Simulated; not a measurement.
# Dielectric response of SrO (001) films

Aim: the electronic and static ε of rocksalt SrO (001) from films of several thicknesses in a field.

Calculated with an electronic-structure code; plane-wave DFT, PBE, built-in PAW, in the first sound run; inputs show where later runs differ.

### 1. Starting point

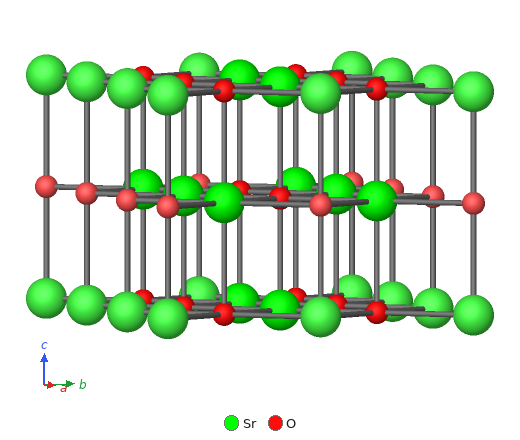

The starting structure, seen from the side, with the c axis up (strontium green, oxygen red). 2×1×1 cells are drawn. Some periodic images of atoms are drawn too.

The cell holds 6 atoms: 3 Sr and 3 O. Its edges and angles: a = 3.649 Å, b = 3.649 Å, c = 23.160 Å, α = 90.0°, β = 90.0°, γ = 90.0°. It derives from SrO (rocksalt SrO). Vacuum lies along c.

### 2. Relaxation, 6 atoms, units 3

The structure is relaxed first, because levels and dipoles at a surface follow the positions of the outer atoms.

Input file input.yaml:

```yaml
crystal:
  lattice:
    - [3.64867099, 0.0, 0.0]
    - [0.0, 3.64867099, 0.0]
    - [0.0, 0.0, 23.16]
  atoms:
    - { symbol: Sr, position: [0.5, 0.5, 0.3886010363] }
    - { symbol: O, position: [0.0, 0.0, 0.3886010363] }
    - { symbol: Sr, position: [0.0, 0.0, 0.5] }
    - { symbol: O, position: [0.5, 0.5, 0.5] }
    - { symbol: Sr, position: [0.5, 0.5, 0.6113989637] }
    - { symbol: O, position: [0.0, 0.0, 0.6113989637] }
kpoints:
  mp_grid: { grid: [8, 8, 1] }
hamiltonian:
  xc: pbe
scf:
  occupations: { method: fixed }
  convergence: { dr2_threshold: 1.0e-09 }
efield:
  axis: 3
  dipole_correction: true
  ramp_position: 0.97
  ramp_width: 0.06
relax:
  f_tol: 0.003
  max_steps: 100
output:
  write_potential: true
  write_density: true
  volumetric_format: npy
```

On the command line:

```bash
> dft run input.yaml --threads 8 --pin off --max-ram 12288MiB --backend cpu --events-out ev --progress --plain --runs-dir out
```

Numbers of over 12 decimals in the logs are rounded to 6 here.

The log of the run:

```text
Engine: dft, aarch64-unknown-linux-gnu
Pseudopotentials: kind: paw
Pseudopotential: Sr, paw, valence charge 10, recommended cutoff 420 eV (normal), Sr.paw
Pseudopotential: O, paw, valence charge 6, recommended cutoff 420 eV (normal), O.paw
Functional definition: PBE
  parameter kappa = 0.804
  parameter beta = 0.066725
  exchange = pbe_x(kappa = kappa, mu = beta*pi^2/3)
  correlation = pbe_c(beta = beta)
Crystal: 6 atoms, lattice volume = 308.324 Å³
Basis set: ecut = 420 eV, 6053 PW (Γ), exchange–correlation on 50×50×320 points (8 copies of the dense FFT grid, shifted against one another)
Bands: 30, of which v1, the nominal top of the filled ones, is band 24 counted from 1 (23 counted from 0)
Symmetry: 8 space group operations
k-points: 15 of 64
Non-local potential: Sr, projectors of the file, l = 0: 3, l = 1: 2, l = 2: 2
Non-local potential: O, projectors of the file, l = 0: 2, l = 1: 2, l = 2: 1
PAW form: soft (Blöchl's): semilocal exchange-correlation on the pseudo side does not see the compensation charge
PAW one-centre angular grid: Sr, 110 points (default); XC on 64 Gauss nodes
PAW one-centre angular grid: O, 110 points (default); XC on 64 Gauss nodes
Initial density: superposition of atomic densities (neutral atoms: chi_scale 0, normalization atom), corrected by the library's trained network
Initial wavefunctions: pseudopotential atomic-orbital guess
Functional: x = pbe(κ = 0.804, μ = 0.219515), c = pbe(β = 0.066725)
SCF iter   1: F=—  HF=-12343.029047 eV  |F-HF|=—  |Δ(HF+E_count)|=         —  Δρ=8.76e-4  dr2=3.18e-3  ethr=1.77e-3  p=-0.000 e·Å  D=-2.97e-14 V/Å  ΔV_dip=0.00 eV  dr2_dipole=1.59e-12  V_vac-E_F(+/−)=3.51/3.51 eV  ⟨swp⟩=6.4  Hψ=2335  notcnv=0  defer=47
efield: sawtooth ramp at fractional position 0.9700 (set: `efield.ramp_position`, or a place that a band, a saddle search or an elastic batch's reference lends), width 0.0600; the density the first Hamiltonian is built on has a dipole p = -0.000 e·Å; the dipole correction subtracts the counter field D = -2.97e-14 V/Å, which shifts the + side's vacuum level by +0.00 eV against the − side's; the planar-averaged density in the ramp window peaks in size at 2.8e-6 e/Å³
preconditioner: auto → Resta (q_TF=auto, 2.001 Å⁻¹)  ε∞=2.0  [insulator: Δε(μ)=2.470 eV  Ē_g=13.801 eV  n_scr=42 (ndim 8)  ℏωp=13.7 eV  f_vac=0.621  ε∞_Penn≈2.0  vacuum switching on, ρ_ref=1.4e-2 e/Å³]
SCF iter   2: F=—  HF=-12343.029856 eV  |F-HF|=—  |Δ(HF+E_count)|=   8.09e-4  Δρ=6.45e-4  dr2=1.09e-3  ethr=6.63e-6  p=-0.000 e·Å  D=-8.51e-7 V/Å  ΔV_dip=0.00 eV  dr2_dipole=1.12e-11  V_vac-E_F(+/−)=3.64/3.64 eV  ⟨swp⟩=3.8  Hψ=1064  notcnv=0  defer=60
density mixer auto → msr1: gapped (density of states about μ 0.03 of a free-electron gas's, 42 screened modes)
SCF iter   3: F=—  HF=-12343.030023 eV  |F-HF|=—  |Δ(HF+E_count)|=   1.67e-4  Δρ=2.47e-4  dr2=2.64e-4  ethr=2.28e-6  p=0.000 e·Å  D=3.08e-7 V/Å  ΔV_dip=-0.00 eV  dr2_dipole=5.50e-13  V_vac-E_F(+/−)=3.66/3.66 eV  ⟨swp⟩=2.9  Hψ=706  notcnv=0  defer=60
SCF iter   4: F=—  HF=-12343.030194 eV  |F-HF|=—  |Δ(HF+E_count)|=   1.71e-4  Δρ=9.44e-5  dr2=5.11e-5  ethr=5.49e-7  p=0.000 e·Å  D=1.12e-6 V/Å  ΔV_dip=-0.00 eV  dr2_dipole=1.53e-11  V_vac-E_F(+/−)=3.69/3.69 eV  ⟨swp⟩=2.9  Hψ=592  notcnv=0  defer=60
SCF iter   5: F=—  HF=-12343.030275 eV  |F-HF|=—  |Δ(HF+E_count)|=   8.10e-5  Δρ=2.52e-5  dr2=3.28e-6  ethr=1.06e-7  p=-0.000 e·Å  D=-5.76e-7 V/Å  ΔV_dip=0.00 eV  dr2_dipole=2.04e-12  V_vac-E_F(+/−)=3.71/3.71 eV  ⟨swp⟩=3.2  Hψ=608  notcnv=0  defer=59
SCF iter   6: F=—  HF=-12343.029943 eV  |F-HF|=—  |Δ(HF+E_count)|=   3.32e-4  Δρ=2.34e-5  dr2=1.31e-6  ethr=6.84e-9  p=-0.000 e·Å  D=-2.29e-7 V/Å  ΔV_dip=0.00 eV  dr2_dipole=1.21e-14  V_vac-E_F(+/−)=3.72/3.72 eV  ⟨swp⟩=2.0  Hψ=835  notcnv=0  defer=59
SCF iter   7: F=—  HF=-12343.029943 eV  |F-HF|=—  |Δ(HF+E_count)|=   1.73e-7  Δρ=3.49e-6  dr2=2.61e-8  ethr=2.73e-9  p=-0.000 e·Å  D=-5.23e-8 V/Å  ΔV_dip=0.00 eV  dr2_dipole=9.82e-15  V_vac-E_F(+/−)=3.72/3.72 eV  ⟨swp⟩=2.0  Hψ=566  notcnv=0  defer=59
SCF iter   8: F=—  HF=-12343.029943 eV  |F-HF|=—  |Δ(HF+E_count)|=   2.33e-8  Δρ=6.86e-7  dr2=1.05e-9  ethr=5.44e-11  p=-0.000 e·Å  D=-4.95e-8 V/Å  ΔV_dip=0.00 eV  dr2_dipole=3.33e-14  V_vac-E_F(+/−)=3.72/3.72 eV  ⟨swp⟩=2.0  Hψ=777  notcnv=0  defer=59
SCF iter   9: F=-12343.029943 eV  HF=-12343.029943 eV  |F-HF|=1.66e-10  |Δ(HF+E_count)|=  8.82e-10  Δρ=1.54e-7  dr2=5.08e-11  ethr=2.08e-12  p=0.000 e·Å  D=4.03e-8 V/Å  ΔV_dip=-0.00 eV  dr2_dipole=1.52e-14  V_vac-E_F(+/−)=3.72/3.72 eV  ⟨swp⟩=8.5  Hψ=2813  notcnv=0
SCF 1 converged in 9 iterations: F = -12343.029943 eV  dr2 = 5.08e-11
  greatest PAW one-centre occupation: 0.987 electrons in one spin orbital (limit 2), on the Sr atom at site 2 (counted from 0), in its partial waves of l = 0
relax step   1: F+E_penalty+E_count = -12343.02994279 eV  Δ(F+E_penalty+E_count) = +0.000e0 eV  max|allowed force component| = 3.283e-1 eV/Å  Δτ_max = 0.0000 Å  (9 SCF iters, accepted)
Initial density: handed on by an earlier stage of this run
Initial wavefunctions: those handed on with the density
iter 1 solved again at ethr=1.16e-3 eV; its pass at ethr=3.10e-3 eV (dr2=5.59e-1 eV) is discarded
SCF iter   1: F=—  HF=-12343.082397 eV  |F-HF|=—  |Δ(HF+E_count)|=         —  Δρ=6.25e-3  dr2=5.70e-1  ethr=1.16e-3  p=0.000 e·Å  D=4.03e-8 V/Å  ΔV_dip=-0.00 eV  dr2_dipole=1.66e-13  V_vac-E_F(+/−)=3.82/3.82 eV  ⟨swp⟩=1.0  Hψ=1922  notcnv=0  defer=42
efield: sawtooth ramp at fractional position 0.9700 (set: `efield.ramp_position`, or a place that a band, a saddle search or an elastic batch's reference lends), width 0.0600; the density the first Hamiltonian is built on has a dipole p = 0.000 e·Å; the dipole correction subtracts the counter field D = 4.03e-8 V/Å, which shifts the + side's vacuum level by -0.00 eV against the − side's; the planar-averaged density in the ramp window peaks in size at 1.9e-6 e/Å³
preconditioner: auto → Resta (q_TF=auto, 2.001 Å⁻¹)  ε∞=2.0  [insulator: Δε(μ)=2.375 eV  Ē_g=13.701 eV  n_scr=42 (ndim 8)  ℏωp=13.7 eV  f_vac=0.615  ε∞_Penn≈2.0  vacuum switching on, ρ_ref=1.4e-2 e/Å³]
SCF iter   2: F=—  HF=-12342.922251 eV  |F-HF|=—  |Δ(HF+E_count)|=   1.60e-1  Δρ=3.25e-3  dr2=3.65e-2  ethr=1.16e-3  p=0.000 e·Å  D=1.54e-7 V/Å  ΔV_dip=-0.00 eV  dr2_dipole=3.59e-12  V_vac-E_F(+/−)=2.81/2.81 eV  ⟨swp⟩=3.5  Hψ=638  notcnv=0  defer=57  κ⁻¹=1.0e0(r=1)
density mixer auto → broyden: gapped, where msr1 would fit the directions that read negative (density of states about μ 0.11 of a free-electron gas's, 42 screened modes)
[...]
SCF iter   7: F=—  HF=-12343.047174 eV  |F-HF|=—  |Δ(HF+E_count)|=   3.77e-6  Δρ=1.54e-5  dr2=7.71e-7  ethr=1.58e-8  p=-0.000 e·Å  D=-7.45e-8 V/Å  ΔV_dip=0.00 eV  dr2_dipole=1.44e-14  V_vac-E_F(+/−)=3.54/3.54 eV  ⟨swp⟩=2.0  Hψ=575  notcnv=0  defer=52  κ⁻¹=8.3e-6(r=6)
SCF iter   8: F=—  HF=-12343.046843 eV  |F-HF|=—  |Δ(HF+E_count)|=   3.30e-4  Δρ=6.77e-6  dr2=8.06e-8  ethr=1.61e-9  p=-0.000 e·Å  D=-3.79e-8 V/Å  ΔV_dip=0.00 eV  dr2_dipole=1.94e-14  V_vac-E_F(+/−)=3.54/3.54 eV  ⟨swp⟩=2.1  Hψ=765  notcnv=0  defer=45  κ⁻¹=3.6e-7(r=7)
SCF iter   9: F=—  HF=-12343.046843 eV  |F-HF|=—  |Δ(HF+E_count)|=   5.89e-8  Δρ=8.37e-7  dr2=1.64e-9  ethr=1.68e-10  p=-0.000 e·Å  D=-1.05e-7 V/Å  ΔV_dip=0.00 eV  dr2_dipole=1.39e-14  V_vac-E_F(+/−)=3.54/3.54 eV  ⟨swp⟩=2.0  Hψ=734  notcnv=0  defer=45  κ⁻¹=1.6e-8(r=8)
SCF iter  10: F=-12343.046843 eV  HF=-12343.046843 eV  |F-HF|=1.60e-10  |Δ(HF+E_count)|=   1.91e-9  Δρ=4.82e-7  dr2=4.60e-10  ethr=2.08e-12  p=-0.000 e·Å  D=-6.17e-8 V/Å  ΔV_dip=0.00 eV  dr2_dipole=2.40e-14  V_vac-E_F(+/−)=3.54/3.54 eV  ⟨swp⟩=8.3  Hψ=2896  notcnv=0
SCF 3 converged in 10 iterations: F = -12343.046843 eV  dr2 = 4.60e-10
relax step   3: F+E_penalty+E_count = -12343.04684349 eV  Δ(F+E_penalty+E_count) = -1.690e-2 eV  max|allowed force component| = 4.430e-2 eV/Å  Δτ_max = 0.0586 Å  (10 SCF iters, accepted)
SCF iter   1: F=—  HF=-12343.047544 eV  |F-HF|=—  |Δ(HF+E_count)|=         —  Δρ=1.43e-4  dr2=3.06e-4  ethr=9.30e-6  p=-0.000 e·Å  D=-6.17e-8 V/Å  ΔV_dip=0.00 eV  dr2_dipole=1.28e-13  V_vac-E_F(+/−)=3.54/3.54 eV  ⟨swp⟩=4.3  Hψ=956  notcnv=0  defer=60
efield: sawtooth ramp at fractional position 0.9700 (set: `efield.ramp_position`, or a place that a band, a saddle search or an elastic batch's reference lends), width 0.0600; the density the first Hamiltonian is built on has a dipole p = -0.000 e·Å; the dipole correction subtracts the counter field D = -6.17e-8 V/Å, which shifts the + side's vacuum level by +0.00 eV against the − side's; the planar-averaged density in the ramp window peaks in size at 1.1e-6 e/Å³
preconditioner: auto → Resta (q_TF=auto, 2.001 Å⁻¹)  ε∞=2.0  [insulator: Δε(μ)=2.341 eV  Ē_g=13.627 eV  n_scr=42 (ndim 8)  ℏωp=13.7 eV  f_vac=0.623  ε∞_Penn≈2.0  vacuum switching on, ρ_ref=1.3e-2 e/Å³]
SCF iter   2: F=—  HF=-12343.047464 eV  |F-HF|=—  |Δ(HF+E_count)|=   8.06e-5  Δρ=7.69e-5  dr2=2.32e-5  ethr=6.38e-7  p=0.000 e·Å  D=4.26e-8 V/Å  ΔV_dip=-0.00 eV  dr2_dipole=6.97e-15  V_vac-E_F(+/−)=3.56/3.56 eV  ⟨swp⟩=2.0  Hψ=689  notcnv=0  defer=60  κ⁻¹=1.0e0(r=1)
density mixer auto → broyden: gapped, where msr1 would fit the directions that read negative (density of states about μ 0.04 of a free-electron gas's, 42 screened modes)
SCF iter   3: F=—  HF=-12343.047454 eV  |F-HF|=—  |Δ(HF+E_count)|=   1.00e-5  Δρ=3.45e-5  dr2=3.46e-6  ethr=4.84e-8  p=0.000 e·Å  D=1.14e-8 V/Å  ΔV_dip=-0.00 eV  dr2_dipole=8.97e-16  V_vac-E_F(+/−)=3.56/3.56 eV  ⟨swp⟩=2.3  Hψ=642  notcnv=0  defer=54  κ⁻¹=3.6e-2(r=2)
SCF iter   4: F=—  HF=-12343.047129 eV  |F-HF|=—  |Δ(HF+E_count)|=   3.25e-4  Δρ=1.94e-5  dr2=9.54e-7  ethr=7.20e-9  p=0.000 e·Å  D=1.79e-8 V/Å  ΔV_dip=-0.00 eV  dr2_dipole=1.00e-14  V_vac-E_F(+/−)=3.57/3.57 eV  ⟨swp⟩=2.2  Hψ=721  notcnv=0  defer=49  κ⁻¹=1.7e-2(r=3)
SCF iter   5: F=—  HF=-12343.047129 eV  |F-HF|=—  |Δ(HF+E_count)|=   9.03e-8  Δρ=5.92e-6  dr2=6.63e-8  ethr=1.99e-9  p=-0.000 e·Å  D=-6.23e-10 V/Å  ΔV_dip=0.00 eV  dr2_dipole=5.21e-15  V_vac-E_F(+/−)=3.57/3.57 eV  ⟨swp⟩=2.0  Hψ=705  notcnv=0  defer=50  κ⁻¹=2.9e-4(r=4)
SCF iter   6: F=—  HF=-12343.047129 eV  |F-HF|=—  |Δ(HF+E_count)|=   2.50e-8  Δρ=1.16e-6  dr2=3.69e-9  ethr=1.38e-10  p=0.000 e·Å  D=3.70e-8 V/Å  ΔV_dip=-0.00 eV  dr2_dipole=1.48e-14  V_vac-E_F(+/−)=3.57/3.57 eV  ⟨swp⟩=2.0  Hψ=720  notcnv=0  defer=50  κ⁻¹=1.6e-5(r=5)
SCF iter   7: F=-12343.047129 eV  HF=-12343.047129 eV  |F-HF|=7.82e-11  |Δ(HF+E_count)|=  6.80e-10  Δρ=6.34e-7  dr2=7.17e-10  ethr=2.08e-12  p=0.000 e·Å  D=1.89e-9 V/Å  ΔV_dip=-0.00 eV  dr2_dipole=1.73e-14  V_vac-E_F(+/−)=3.57/3.57 eV  ⟨swp⟩=9.0  Hψ=2978  notcnv=0
SCF 4 converged in 7 iterations: F = -12343.047129 eV  dr2 = 7.17e-10
relax step   4: F+E_penalty+E_count = -12343.04712882 eV  Δ(F+E_penalty+E_count) = -2.853e-4 eV  max|allowed force component| = 1.757e-3 eV/Å  Δτ_max = 0.0038 Å  (7 SCF iters, accepted)
NSCF: frozen V_eff on 15 k-points
the band table was solved once a step of the walk had ended and its energy, with any forces and stress, was formed, with the checks that follow a solve (3091 applications of the Hamiltonian). They found nothing against the state; the energy, forces and stress were not computed again (output.eigenvalues in the input reference)
WARN: The output density's exchange-correlation potential varies sharply where the density is thin. Do not read a vacuum level from v_tot or v_xc, or from such a field of the output density. On a cell that repeats whose density bears no net charge and no dipole along the vacuum's axis use v_es (v_loc + v_h of the components); under efield.dipole_correction with no amplitude use v_es + v_field, which holds any externa [...]
SCF converged after 7 iterations
Stability not checked: this state was not tested for a lower state beside it, because the mixer in use, unlike msr1, does not test its closes by its own steps (another_mixer; see scf.mixing.algorithm and scf.lower_state_search)
Free energy (F): -12343.047129 eV
Harris-Foulkes:  -12343.047129 eV  (|F-HF|=7.82e-11)
Internal energy: -12343.047129 eV  (E = F + TS)
E sigma→0 (E₀):  -12343.047129 eV
Fermi energy:    0.302566 eV
Dipole field:    D = 0.000000 V/Å  (p = 0.000000 e·Å, saw-weighted, corrected)
Work function:   Φ+ = 3.5664 eV   Φ− = 3.5665 eV
Levels:          The Fermi level and band energies are counted from a zero that moves with the ramp; work functions are not
--- Per-component energies (eV) ---
  E_band       = -551.209810
  E_kinetic    = 1263.586953
  E_local      = -30751.655750  (includes V_loc(G=0)·N_el)
  E_nonlocal   = 749.726186
  E_hartree    = 14594.504195
  E_xc         = -746.102192
  E_vxc        = -774.734157  (∫ρ·V_xc dr)
  E_paw        = -8556.592704  (= ΣΔE_a)
  E_vpaw       = -227.148294  (= ΣTr[D̂ρ^β])
  E_aug_tail   = 0.007196  (compensation charges beyond the density's cutoff)
  E_efield     = 0.000000  (sawtooth field / dipole correction)
  E_vefield    = 0.000000  (∫n·V_field dr)
  E_ewald      = 11103.478988
  E_smearing   = -0.000000  (= −TS)
  E_closure    = 0.000000  (closes the sum)
  Σ components = -12343.047129   (vs F -12343.047129, Δ=0.00e0)
--- Forces (eV/Å), atoms counted from 1 ---
  atom   1  Sr    -0.00000000     0.00000000     0.00175673
  atom   2  O      0.00000000     0.00000000    -0.00015575
  atom   3  Sr    -0.00000000     0.00000000    -0.00000017
  atom   4  O      0.00000000     0.00000000    -0.00000013
  atom   5  Sr     0.00000000     0.00000000    -0.00175672
  atom   6  O     -0.00000000     0.00000000     0.00015598
  max |Σ_I F_I| component: 4.45e-8 eV/Å
--- Band table (eV; the first three rows and the last of 15) ---
  k-point 0: bands = [... 20 lower, 0.2293, 0.2293, 0.3026, 0.3026, 2.6539, 2.9558, 3.7679, 3.9542, ... 2 higher]
  k-point 1: bands = [... 20 lower, -0.0240, 0.0177, 0.0717, 0.1410, 2.8642, 3.1202, 4.1492, 4.1701, ... 2 higher]
  k-point 2: bands = [... 20 lower, -0.4885, -0.2810, -0.2159, -0.0997, 3.3977, 3.5920, 4.6936, 5.1953, ... 2 higher]
  k-point 14: bands = [... 20 lower, -0.0816, 0.1157, 0.1157, 0.2320, 4.1118, 4.1118, 5.4902, 5.4902, ... 2 higher]
--- Relaxed structure (4 steps of the walk, 3 accepted, 0 SCFs on fresh bases) ---
  F+E_penalty+E_count = -12343.04712882 eV   max|allowed force component| = 1.757e-3 eV/Å
  atoms:
    - { symbol: Sr, position: [0.5, 0.5, 0.388928] }
    - { symbol: O, position: [0, 0.0, 0.391005] }
    - { symbol: Sr, position: [0, 0.0, 0.500000] }
    - { symbol: O, position: [0.5, 0.5, 0.500000] }
    - { symbol: Sr, position: [0.5, 0.5, 0.611072] }
    - { symbol: O, position: [0, 0.0, 0.608995] }
```

Elapsed: 6.2 s, on 8 threads of Arm Neoverse V2, shared host; peak memory 0.72 GiB.

The steps of the relaxation:

```
step  energy less that of the first step (eV)  largest force component (eV/Å)
   1                                   0.0000                          0.3283
   2                                   0.1187                          0.9507
   3                                  -0.0169                          0.0443
   4                                  -0.0172                          0.0018
```

Relaxation step 2 was tried and not accepted.

The run keeps the 8 symmetry operations that it works with, so distortions that break them were not tested.

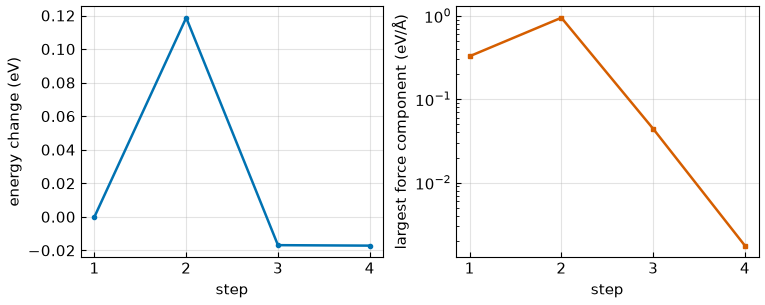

Energy and largest force along the relaxation.

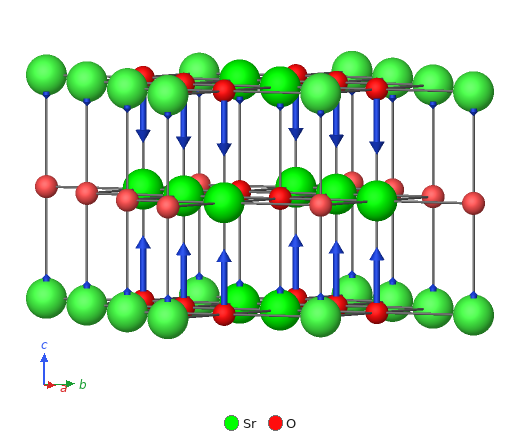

Displacements in the relaxation, exaggerated; the longest in the cell stands for 0.06 Å. 2×1×1 cells are drawn. Some periodic images of atoms are drawn too.

The atoms that moved most (Å):

```
atom     dx     dy      dz  length
  O6  0.000  0.000  -0.056   0.056
  O2  0.000  0.000   0.056   0.056
 Sr1  0.000  0.000   0.008   0.008
 Sr5  0.000  0.000  -0.008   0.008
```

Final coordinates:

```xyz
6
Lattice="3.6487 0.0000 0.0000 0.0000 3.6487 0.0000 0.0000 0.0000 23.1600" Properties=species:S:1:pos:R:3
Sr    1.8243    1.8243    9.0076
O     0.0000    0.0000    9.0557
Sr    0.0000    0.0000   11.5800
O     1.8243    1.8243   11.5800
Sr    1.8243    1.8243   14.1524
O     0.0000    0.0000   14.1043
```

This step gave:

```
gap on the k-mesh             : 2.351 eV
dipole along the normal       : 2.46e-7 e·Å
ionisation energy, upper face : 3.566 eV
electron affinity, upper face : 1.215 eV
```

Running mean over 2.58 Å of the planar mean; the ramp of the sawtooth is left out. Table of electron's electrostatic potential energy less the highest filled level by z:

```
z (Å)  electron's electrostatic potential energy less the highest filled level (eV)
    3                                                                          3.57
    4                                                                          3.57
    5                                                                          3.56
    6                                                                          3.51
    7                                                                          2.89
    8                                                                         -3.30
    9                                                                         -5.70
   10                                                                         -5.85
   11                                                                         -5.73
   12                                                                         -5.71
   13                                                                         -5.87
   14                                                                         -5.73
   15                                                                         -4.25
   16                                                                          2.47
   17                                                                          3.48
   18                                                                          3.56
   19                                                                          3.57
   20                                                                          3.57
```

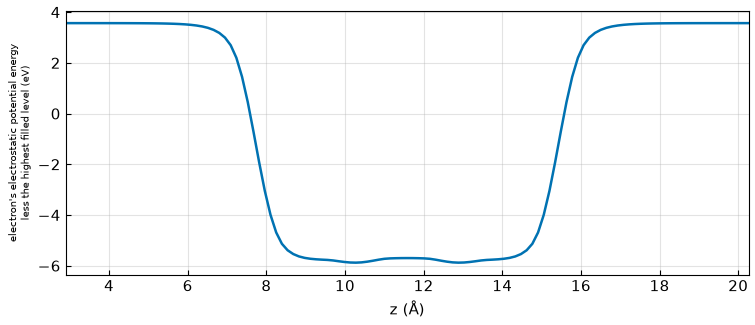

Electron's electrostatic potential energy less the highest filled level against z.

The relaxation took 4 steps and lowered the energy by 0.017 eV; the largest force on the free atoms ends at 0.0018 eV/Å.

The gap is 2.35 eV, with the valence edge 3.57 eV and the conduction edge 1.22 eV under the upper vacuum level.

(Continued in part 2 of 5.)

[Logs are printed without paths, hosts, clocks, repeated set-up lines and the standing remarks that a program may print on its own settings, such as how far it seeks lower states.]

[Hosts, paths, dates, database ids (printed as entryN), source tags and the programs' standing remarks are cut or masked in the printed files.]

[Maps of the electrostatic potential energy from the program leave out the sawtooth potential of an applied field or a dipole correction, so their vacuum need not be flat; planar profiles and work functions include it.]
